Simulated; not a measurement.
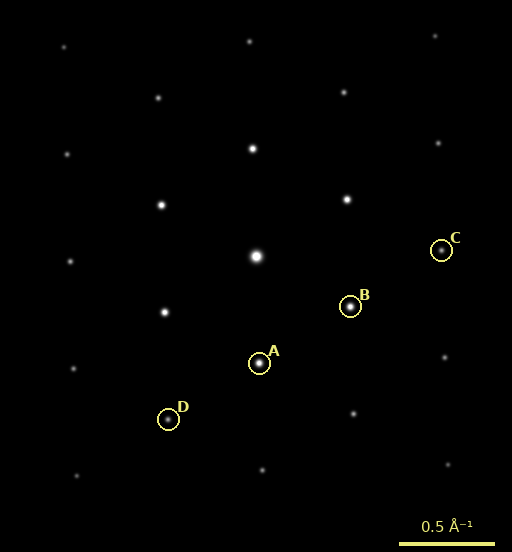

Kinematic zone-axis pattern, calculated for 100 keV electrons with B = 0.5 Å². The zone axis points towards the electron source and the pattern is seen from the source side.

The sample is Be, space group Im-3m (No. 229), a = 2.501 Å. Structure: the end point of a relaxation with the program, DFT, PBE, plane waves (420 eV) with PAW, scalar-relativistic; the starting structure was generated, so it need not be a known form of this composition.

| atom | site | symmetry | x | y | z |
| --- | --- | --- | --- | --- | --- |
| Be | 2a | m-3m | 0.0000 | 0.0000 | 0.0000 |

Spot A is indexed -1 0 1 and spot B 0 -1 1.

Question: What are the indices of the remaining marked spots?

Answer: C = −A + 2B = 1 -2 1 (d = 1.021 Å). D = 2A − B = -2 1 1 (d = 1.021 Å).

Question: Find the zone axis.

Answer: The cross product of A and B is parallel to [111]; every spot obeys hu + kv + lw = 0.

Question: What are the spacings of A and B and the angle between them?

Answer: d(A) = 1.769 Å, d(B) = 1.769 Å, and the angle is 60.0°.

The PBE relaxation behind this took 5.3 s of wall time on one thread of Intel Xeon Platinum 8259CL (Skylake/Cascade Lake). Command: `dft run input.yaml --threads 1 --pin off --max-ram 3584MiB --backend cpu --events-out ev --progress --plain --runs-dir out`. The host was shared, so the time is rough. The program was a development build.
